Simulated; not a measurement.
This input was run:

```
crystal:
  lattice:
    - [3.492805, 5.744696, 0.0]
    - [3.492805, -5.744696, 0.0]
    - [2.169856, 0.0, -5.111853]
  atoms:
    - { symbol: Ga, position: [0.9967, 0.0033, 0.75] }
    - { symbol: Ga, position: [0.0033, 0.9967, 0.25] }
    - { symbol: Na, position: [0.3547, 0.6453, 0.75] }
    - { symbol: Na, position: [0.6453, 0.3547, 0.25] }
    - { symbol: Se, position: [0.28, 0.08, 0.908] }
    - { symbol: Se, position: [0.92, 0.72, 0.592] }
    - { symbol: Se, position: [0.72, 0.92, 0.092] }
    - { symbol: Se, position: [0.08, 0.28, 0.408] }
  symmetry: { tolerance: 0.0003 }
kpoints:
  mp_grid: { grid: [5, 5, 5], shift: [0, 0, 0] }
  band_path:
    path:
      - [0.0, 0.0, 0.0]
      - [0.5, -0.5, 0.0]
      - [0.5, -0.5, -0.5]
      - [0.0, 0.0, -0.5]
      - [0.0, 0.0, 0.0]
      - [0.0, -0.5, -0.5]
      - [0.0, 0.0, 0.0]
      - [0.0, -0.5, 0.0]
    npoints: 8
magnetization:
  spin_polarized: false
scf:
  occupations: { method: fermi_dirac }
  lower_state_search: "off"
  max_iter: 200
hamiltonian:
  pseudopotentials: { kind: paw }
  xc: pbe
basis:
  ecutwfc: 420
  fft_grid_basis: typed
output:
  forces: true
  stress: true
  eigenvalues: true
  bader: true
  populations: true
  elf: true
  write_potential: true
  volumetric_format: npy
  dos:
    e_range: [-12, 8]
    de: 0.05
    projected: { site_lists: { Ga: [Ga], Na: [Na], Se: [Se] } }
checkpoint:
  read: saved_state
```

What will the band structure and density of states look like? The path is Γ–Y–M–A–Γ–L2–Γ–V2.

A semiconductor. The gap along this path is 1.97 eV and indirect, from the valence-band top between Γ and Y to the conduction-band bottom at Γ; the smallest direct gap is 2.09 eV, at Γ. Points of the k mesh off the path narrow it to 1.89 eV. The top valence band spans 0.5 eV and the lowest conduction band 1.7 eV. The direct gaps are 3.72 eV at Y, 3.70 eV at V2 and 3.55 eV at M. By projected weight, the top eV of the valence band is Se almost alone; the bottom eV of the conduction band is Na (55 %), Ga (25 %) and Se (20 %).

The structure was built from a prototype or by substitution, so it need not be a known phase. The atoms aren't at rest in this cell (largest force 7.2 eV/Å), so the relaxed material can differ. The cell is at 21 GPa in this functional.

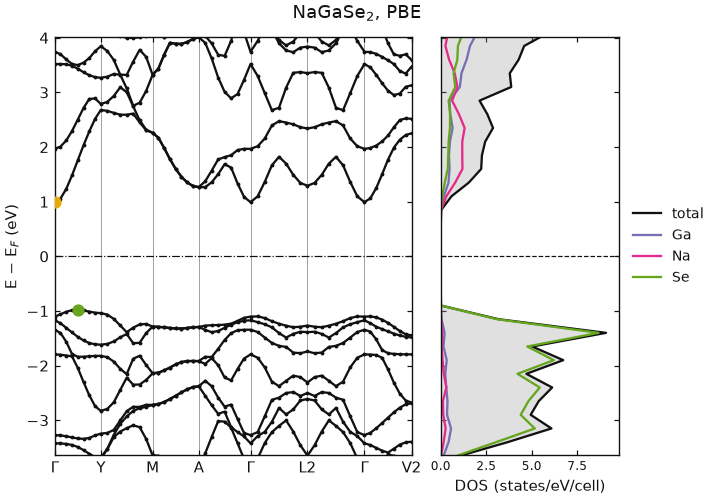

Band structure and density of states. Energies are counted from the Fermi level. The path runs straight from each named point to the next. The partial curves are projected on Löwdin-orthogonalised atomic shells.

(Drawn from a calculation with the program.)

Run time: the run behind this (8 atoms in its input) took 94 s of wall time on one thread (processor not recorded). The program was a development build.
